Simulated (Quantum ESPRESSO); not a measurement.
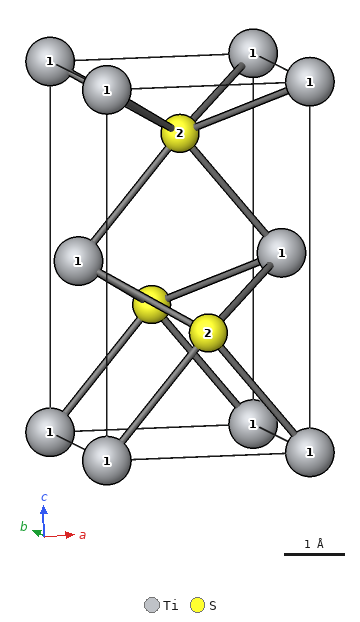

**Figure 1.** The input geometry (ball-and-stick view of the cell 2 times as large as that of the calculation, set on its symmetry axes, seen slightly off an axis; atoms are numbered from 1 in the order of the input). Near neighbours in the crystal (not all of them lie inside the picture): Ti has 6 S at 2.68 to 2.73 Å; S has 6 Ti at 2.68 to 2.73 Å.

Geometry relaxation, with input and output: TiS (part 1 of 2)

- system: TiS (2 atoms in the cell)
- method: Kohn-Sham DFT of a periodic cell, PBE, SSSP 1.3 efficiency PBE, no spin polarisation (Quantum ESPRESSO 7.5)

The structure was built on a prototype by a generator; it need not be a known phase.

### Input
```
&CONTROL
  calculation = 'relax'
  prefix = 'pwscf'
  outdir = './tmp'
  pseudo_dir = './pseudo'
  tprnfor = .true.
  tstress = .true.
  disk_io = 'low'
  nstep = 40
  forc_conv_thr = 0.0004
  etot_conv_thr = 1d-05
/
&SYSTEM
  ibrav = 0
  celldm(1) = 8
  nat = 2
  ntyp = 2
  ecutwfc = 55
  ecutrho = 440
  nbnd = 15
  occupations = 'smearing'
  smearing = 'fd'
  degauss = 0.00367493
/
&ELECTRONS
  conv_thr = 4d-10
  electron_maxstep = 120
  mixing_beta = 0.5
/
&IONS
  ion_dynamics = 'bfgs'
/
ATOMIC_SPECIES
Ti    47.8670 ti_pbe_v1.4.uspp.F.UPF
S     32.0600 s_pbe_v1.4.uspp.F.UPF
CELL_PARAMETERS alat
  0.8183249835363   0.0000000000000   0.0000000000000
 -0.4091624906343   0.7382189830764   0.0000000000000
  0.0000000000000   0.0000000000000   0.8319214994137
ATOMIC_POSITIONS crystal
Ti     0.0000000000    0.0000000000    0.0000000000
S      0.6666666667    0.3333333333    0.5000000000
K_POINTS automatic
9 9 8 0 0 0
```

Hardware: 2 threads of Intel Xeon @ 3.00GHz (Skylake/Cascade Lake), 12 GiB of memory available, shared host.

Run as:
```bash
OMP_NUM_THREADS=1 mpirun -n 2 pw.x -nk 2 -in pw.in > pw.out
```

### Output
```
This program is part of the open-source Quantum ESPRESSO suite
     for quantum simulation of materials; please cite
         "P. Giannozzi et al., J. Phys.:Condens. Matter 21 395502 (2009);
         "P. Giannozzi et al., J. Phys.:Condens. Matter 29 465901 (2017);
         "P. Giannozzi et al., J. Chem. Phys. 152 154105 (2020);
          URL
     in publications or presentations arising from this work. More details at

     Message from routine setup:
     using ibrav=0 with symmetry is DISCOURAGED, use correct ibrav instead

     K-points division:     npool     =       2
     Subspace diagonalization in iterative solution of the eigenvalue problem:
     a serial algorithm will be used

     G-vector sticks info
     --------------------
     sticks:   dense  smooth     PW     G-vecs:    dense   smooth      PW
     Sum        1351     669    203                40147    14147    2423

     Using Slab Decomposition

     bravais-lattice index     =            0
     lattice parameter (alat)  =       8.0000  a.u.
     unit-cell volume          =     257.3139 (a.u.)^3
     number of atoms/cell      =            2
     number of atomic types    =            2
     number of electrons       =        18.00
     number of Kohn-Sham states=           15
     kinetic-energy cutoff     =      55.0000  Ry
     charge density cutoff     =     440.0000  Ry
     scf convergence threshold =      4.0E-10
     mixing beta               =       0.5000
     number of iterations used =            8  plain     mixing
     energy convergence thresh.=      1.0E-05
     force convergence thresh. =      4.0E-04
     Exchange-correlation=  SLA  PW   PBX  PBC
                           (   1   4   3   4   0   0   0)
     nstep                     =           40

     celldm(1)=   8.000000  celldm(2)=   0.000000  celldm(3)=   0.000000
     celldm(4)=   0.000000  celldm(5)=   0.000000  celldm(6)=   0.000000

     crystal axes: (cart. coord. in units of alat)
               a(1) = (   0.818325   0.000000   0.000000 )
               a(2) = (  -0.409162   0.738219   0.000000 )
               a(3) = (   0.000000   0.000000   0.831921 )

     reciprocal axes: (cart. coord. in units 2 pi/alat)
               b(1) = (  1.222008  0.677306 -0.000000 )
               b(2) = (  0.000000  1.354612  0.000000 )
               b(3) = (  0.000000 -0.000000  1.202036 )

     PseudoPot. # 1 for Ti read from file:
     ti_pbe_v1.4.uspp.F.UPF
     Pseudo is Ultrasoft + core correction, Zval = 12.0
     Generated by new atomic code, or converted to UPF format
     Using radial grid of  851 points,  6 beta functions with:
                l(1) =   0
                l(2) =   0
                l(3) =   1
                l(4) =   1
                l(5) =   2
                l(6) =   2
     Q(r) pseudized with  6 coefficients,  rinner =    1.000   1.000   1.000
                                                       1.000   1.000

     PseudoPot. # 2 for S  read from file:
     s_pbe_v1.4.uspp.F.UPF
     Pseudo is Ultrasoft + core correction, Zval =  6.0
     Generated by new atomic code, or converted to UPF format
     Using radial grid of  907 points,  6 beta functions with:
                l(1) =   0
                l(2) =   0
                l(3) =   1
                l(4) =   1
                l(5) =   2
                l(6) =   2
     Q(r) pseudized with  8 coefficients,  rinner =    1.300   1.300   1.300
                                                       1.300   1.300

     atomic species   valence    mass     pseudopotential
     Ti               12.00    47.86700     Ti( 1.00)
     S                 6.00    32.06000     S ( 1.00)

      4 Sym. Ops. (no inversion) found

   Cartesian axes

     site n.     atom                  positions (alat units)
         1        Ti     tau(   1) = (   0.0000000   0.0000000   0.0000000  )
         2        S      tau(   2) = (   0.4091625   0.2460730   0.4159607  )

     number of k points=   125  Fermi-Dirac smearing, width (Ry)=  0.0037

     Number of k-points >= 100: set verbosity='high' to print them.

     Dense  grid:    40147 G-vectors     FFT dimensions: (  45,  45,  45)

     Smooth grid:    14147 G-vectors     FFT dimensions: (  32,  32,  32)

     Check: negative core charge=   -0.000003

     Initial potential from superposition of free atoms

     starting charge      16.9999, renormalised to      18.0000

     negative rho (up, down):  1.136E-03 0.000E+00
     Starting wfcs are   14 randomized atomic wfcs +    1 random wfcs

     Self-consistent Calculation

     iteration #  1     ecut=    55.00 Ry     beta= 0.50
     Davidson diagonalization with overlap
     ethr =  1.00E-02,  avg # of iterations =  4.8

     negative rho (up, down):  1.218E-03 0.000E+00

     total energy              =    -143.42452561 Ry
     estimated scf accuracy    <       0.25525031 Ry

     iteration #  2     ecut=    55.00 Ry     beta= 0.50
     Davidson diagonalization with overlap
     ethr =  1.42E-03,  avg # of iterations =  2.8

     negative rho (up, down):  5.837E-04 0.000E+00

     total energy              =    -143.44850372 Ry
     estimated scf accuracy    <       0.31724202 Ry

     iteration #  3     ecut=    55.00 Ry     beta= 0.50
     Davidson diagonalization with overlap
     ethr =  1.42E-03,  avg # of iterations =  1.7

     negative rho (up, down):  5.229E-04 0.000E+00

     total energy              =    -143.51600541 Ry
     estimated scf accuracy    <       0.01346157 Ry

     iteration #  4     ecut=    55.00 Ry     beta= 0.50
     Davidson diagonalization with overlap
     ethr =  7.48E-05,  avg # of iterations =  2.2

     negative rho (up, down):  4.790E-04 0.000E+00

     total energy              =    -143.51745476 Ry
     estimated scf accuracy    <       0.00078847 Ry

     iteration #  5     ecut=    55.00 Ry     beta= 0.50
     Davidson diagonalization with overlap
     ethr =  4.38E-06,  avg # of iterations =  4.9

     negative rho (up, down):  4.757E-04 0.000E+00

     total energy              =    -143.51764892 Ry
     estimated scf accuracy    <       0.00023359 Ry

     iteration #  6     ecut=    55.00 Ry     beta= 0.50
     Davidson diagonalization with overlap
     ethr =  1.30E-06,  avg # of iterations =  1.4

     negative rho (up, down):  4.751E-04 0.000E+00

     total energy              =    -143.51767745 Ry
     estimated scf accuracy    <       0.00000507 Ry

     iteration #  7     ecut=    55.00 Ry     beta= 0.50
     Davidson diagonalization with overlap
     ethr =  2.81E-08,  avg # of iterations =  3.5

     negative rho (up, down):  4.751E-04 0.000E+00

     total energy              =    -143.51767988 Ry
     estimated scf accuracy    <       0.00000022 Ry

     iteration #  8     ecut=    55.00 Ry     beta= 0.50
     Davidson diagonalization with overlap
     ethr =  1.20E-09,  avg # of iterations =  3.0

     negative rho (up, down):  4.751E-04 0.000E+00

     total energy              =    -143.51767996 Ry
     estimated scf accuracy    <       0.00000001 Ry

     iteration #  9     ecut=    55.00 Ry     beta= 0.50
     Davidson diagonalization with overlap
     ethr =  8.30E-11,  avg # of iterations =  2.5

     negative rho (up, down):  4.751E-04 0.000E+00

     End of self-consistent calculation

     Number of k-points >= 100: set verbosity='high' to print the bands.

     the Fermi energy is     9.9846 ev

!    total energy              =    -143.51767997 Ry
     estimated scf accuracy    <          2.6E-10 Ry
     smearing contrib. (-TS)   =      -0.00030472 Ry
     internal energy E=F+TS    =    -143.51737525 Ry

     The total energy is F=E-TS. E is the sum of the following terms:
     one-electron contribution =     -51.54292696 Ry
     hartree contribution      =      31.45170108 Ry
     xc contribution           =     -26.37818053 Ry
     ewald contribution        =     -97.04796884 Ry

     convergence has been achieved in   9 iterations

     negative rho (up, down):  4.751E-04 0.000E+00

     Forces acting on atoms (cartesian axes, Ry/au):

     atom    1 type  1   force =     0.00000000    0.00149476    0.00000000
     atom    2 type  2   force =     0.00000000   -0.00149476    0.00000000

     Total force =     0.002114     Total SCF correction =     0.000001

     Computing stress (Cartesian axis) and pressure

     negative rho (up, down):  4.751E-04 0.000E+00
          total   stress  (Ry/bohr**3)                   (kbar)     P=     -203.04
  -0.00111744   0.00000000   0.00000000         -164.38        0.00        0.00
   0.00000000  -0.00135313   0.00000000            0.00     -199.05        0.00
   0.00000000   0.00000000  -0.00167014            0.00        0.00     -245.69

     BFGS Geometry Optimization
     Energy error            =      4.5E-06 Ry
     Gradient error          =      1.5E-03 Ry/Bohr

     number of scf cycles    =   1
     number of bfgs steps    =   0

     energy             new  =    -143.5176799678 Ry

     new trust radius        =       0.0014947646 bohr
     new conv_thr            =       0.0000000004 Ry

ATOMIC_POSITIONS (crystal)
Ti               0.0001265516        0.0002531032        0.0000000000
S                0.6665401151        0.3330802301        0.5000000000

     NEW-OLD atomic charge density approx. for the potential

     Check: negative core charge=   -0.000003

     negative rho (up, down):  4.750E-04 0.000E+00

     Self-consistent Calculation

     iteration #  1     ecut=    55.00 Ry     beta= 0.50
     Davidson diagonalization with overlap
     ethr =  1.00E-06,  avg # of iterations =  2.5

     Threshold (ethr) on eigenvalues was too large:
     Diagonalizing with lowered threshold

     Davidson diagonalization with overlap
     ethr =  1.45E-09,  avg # of iterations =  4.7

     negative rho (up, down):  4.750E-04 0.000E+00

     total energy              =    -143.51768406 Ry
     estimated scf accuracy    <       0.00000030 Ry

     iteration #  2     ecut=    55.00 Ry     beta= 0.50
     Davidson diagonalization with overlap
     ethr =  1.69E-09,  avg # of iterations =  2.0

     negative rho (up, down):  4.750E-04 0.000E+00

     total energy              =    -143.51768409 Ry
     estimated scf accuracy    <       0.00000003 Ry

     iteration #  3     ecut=    55.00 Ry     beta= 0.50
     Davidson diagonalization with overlap
     ethr =  1.76E-10,  avg # of iterations =  2.0

     negative rho (up, down):  4.750E-04 0.000E+00

     total energy              =    -143.51768409 Ry
     estimated scf accuracy    <       0.00000002 Ry

     iteration #  4     ecut=    55.00 Ry     beta= 0.50
     Davidson diagonalization with overlap
     ethr =  9.49E-11,  avg # of iterations =  1.8

     negative rho (up, down):  4.750E-04 0.000E+00

     total energy              =    -143.51768409 Ry
     estimated scf accuracy    <          2.6E-09 Ry

     iteration #  5     ecut=    55.00 Ry     beta= 0.50
     Davidson diagonalization with overlap
     ethr =  1.44E-11,  avg # of iterations =  1.2

     negative rho (up, down):  4.750E-04 0.000E+00

     End of self-consistent calculation

     Number of k-points >= 100: set verbosity='high' to print the bands.

     the Fermi energy is     9.9846 ev

!    total energy              =    -143.51768410 Ry
     estimated scf accuracy    <          4.9E-11 Ry
     smearing contrib. (-TS)   =      -0.00030433 Ry
     internal energy E=F+TS    =    -143.51737976 Ry

     The total energy is F=E-TS. E is the sum of the following terms:
     one-electron contribution =     -51.54471890 Ry
     hartree contribution      =      31.45264465 Ry
     xc contribution           =     -26.37823753 Ry
     ewald contribution        =     -97.04706799 Ry

     convergence has been achieved in   5 iterations

     negative rho (up, down):  4.750E-04 0.000E+00

     Forces acting on atoms (cartesian axes, Ry/au):

     atom    1 type  1   force =     0.00000000    0.00126451    0.00000000
     atom    2 type  2   force =     0.00000000   -0.00126451    0.00000000

     Total force =     0.001788     Total SCF correction =     0.000007

     Computing stress (Cartesian axis) and pressure

     negative rho (up, down):  4.750E-04 0.000E+00
          total   stress  (Ry/bohr**3)                   (kbar)     P=     -202.93
  -0.00111723   0.00000000   0.00000000         -164.35        0.00        0.00
   0.00000000  -0.00135196   0.00000000            0.00     -198.88        0.00
   0.00000000   0.00000000  -0.00166935            0.00        0.00     -245.57

     Energy error            =      4.1E-06 Ry
     Gradient error          =      1.3E-03 Ry/Bohr

     number of scf cycles    =   2
     number of bfgs steps    =   1

     energy             old  =    -143.5176799678 Ry
     energy             new  =    -143.5176840950 Ry

     CASE: energy            _new < energy            _old

     WARNING: bfgs curvature condition failed, Theta= 0.946
     new trust radius        =       0.0016442411 bohr
     new conv_thr            =            4.0E-12 Ry

ATOMIC_POSITIONS (crystal)
Ti               0.0002657583        0.0005315167        0.0000000000
S                0.6664009084        0.3328018166        0.5000000000

     NEW-OLD atomic charge density approx. for the potential

     Check: negative core charge=   -0.000003

     negative rho (up, down):  4.748E-04 0.000E+00

     Self-consistent Calculation

     iteration #  1     ecut=    55.00 Ry     beta= 0.50
     Davidson diagonalization with overlap
     ethr =  1.00E-06,  avg # of iterations =  2.9

     Threshold (ethr) on eigenvalues was too large:
     Diagonalizing with lowered threshold

     Davidson diagonalization with overlap
     ethr =  1.74E-09,  avg # of iterations =  4.6

     negative rho (up, down):  4.748E-04 0.000E+00

     total energy              =    -143.51768780 Ry
     estimated scf accuracy    <       0.00000036 Ry

     iteration #  2     ecut=    55.00 Ry     beta= 0.50
     Davidson diagonalization with overlap
     ethr =  2.02E-09,  avg # of iterations =  2.0

     negative rho (up, down):  4.748E-04 0.000E+00

     total energy              =    -143.51768784 Ry
     estimated scf accuracy    <       0.00000003 Ry

     iteration #  3     ecut=    55.00 Ry     beta= 0.50
     Davidson diagonalization with overlap
     ethr =  1.82E-10,  avg # of iterations =  2.0

     negative rho (up, down):  4.748E-04 0.000E+00

     total energy              =    -143.51768785 Ry
     estimated scf accuracy    <          6.0E-09 Ry

     iteration #  4     ecut=    55.00 Ry     beta= 0.50
     Davidson diagonalization with overlap
     ethr =  3.31E-11,  avg # of iterations =  2.0

     negative rho (up, down):  4.748E-04 0.000E+00

     total energy              =    -143.51768785 Ry
     estimated scf accuracy    <          4.7E-09 Ry

     iteration #  5     ecut=    55.00 Ry     beta= 0.50
     Davidson diagonalization with overlap
     ethr =  2.59E-11,  avg # of iterations =  1.3

     negative rho (up, down):  4.748E-04 0.000E+00

     total energy              =    -143.51768785 Ry
     estimated scf accuracy    <          5.4E-11 Ry

     iteration #  6     ecut=    55.00 Ry     beta= 0.50
     Davidson diagonalization with overlap
     ethr =  3.02E-13,  avg # of iterations =  3.8
```

The PBE relaxation behind this (2 atoms in its input) took 86 s (wall time) on 2 MPI ranks of Intel Xeon Platinum 8223CL (Skylake/Cascade Lake). The machine was shared, so the time is rough.
